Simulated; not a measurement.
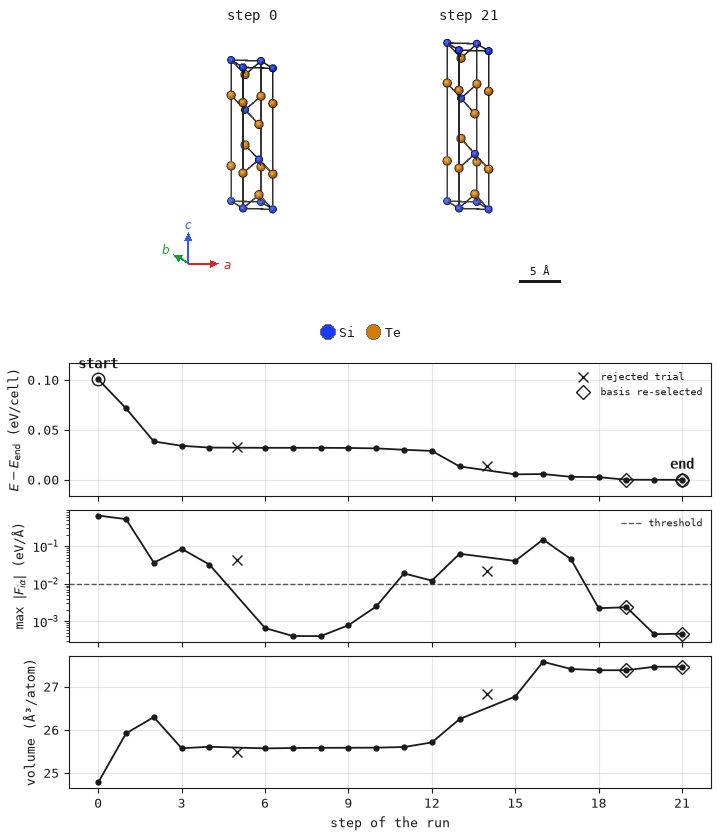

First and last geometry of a relaxation of a crystal of SiTe2 (built on the CdCl2 (3R octahedral) bulk type), with the history of the run. A ball-and-stick model of the conventional cell (3 times the calculation's cell), seen slightly off an axis. Lengths and directions refer to the drawn axes.

The calculation used DFT, PBEsol, plane waves, PAW. Settings: plane-wave cutoff 420 eV; k-point mesh 6 × 6 × 6; occupations fermi dirac; smearing width 0.03 eV; no spin polarisation; cell and atoms relaxed; force threshold 0.01 eV/Å; at most 120 steps.

Read the history and describe the run.

Answer. It converged. After 17 accepted moves (21 points after the start) the energy has fallen by 0.101 eV per cell of the calculation. The largest force component goes from 0.66 to 0.00047 eV/Å. Pressure: 4.33 GPa at the start and 0.01 GPa at the end. The line search rejected the trial steps at points 5, 14 of the run, counted from 0. The SCF was repeated twice at an unchanged geometry on a basis and grid sized afresh for the cell, which shifted the energy by 2.6 meV per cell of the calculation at most. The largest moves relative to the cell, 0.084 Å, are those of Te atoms. Si stays in place. The drawn cell changes as follows: a = b 3.756 → 3.733 Å (−0.6 %), c 18.256 → 20.484 Å (+12.2 %); the volume changes by +10.8 %. Some distances before and after: Si–Te 2.652 → 2.701 Å. Bond angles that change, for instance: Te–Si–Te 90.2° → 87.4°, Te–Si–Te 89.8° → 92.6°, Si–Te–Si 90.2° → 87.4°. The space group stays R-3m (No. 166). The run took 85 s on 2 threads of Intel(R) Xeon(R) Processor @ 2.50GHz (Skylake/Cascade Lake) (shared host), peak memory 0.4 GiB.

```csv
step,"E − E(0), meV/atom","largest force component, eV/Å","pressure, GPa","volume, Å³/atom",note
0,0.00,0.6580,4.33,24.782,
1,-9.71,0.5278,-2.09,25.920,
2,-20.75,0.0366,-0.92,26.297,
3,-22.21,0.0856,0.47,25.575,
4,-22.80,0.0326,0.08,25.609,
5,-22.77,0.0437,0.00,25.494,rejected
6,-22.88,0.0007,0.00,25.572,
7,-22.88,0.0004,0.00,25.581,
8,-22.89,0.0004,-0.01,25.586,
9,-22.93,0.0008,0.00,25.586,
10,-23.08,0.0025,0.01,25.589,
11,-23.54,0.0189,0.01,25.604,
12,-23.93,0.0122,-0.04,25.710,
13,-29.11,0.0633,0.07,26.253,
14,-28.80,0.0217,0.80,26.831,rejected
15,-31.74,0.0406,0.31,26.776,
16,-31.65,0.1514,0.44,27.580,
17,-32.58,0.0457,-0.17,27.415,
18,-32.68,0.0022,0.01,27.385,
19,-33.55,0.0024,0.05,27.385,"same geometry, new basis"
20,-33.57,0.0005,0.01,27.466,
21,-33.58,0.0005,0.01,27.466,"same geometry, new basis"
```
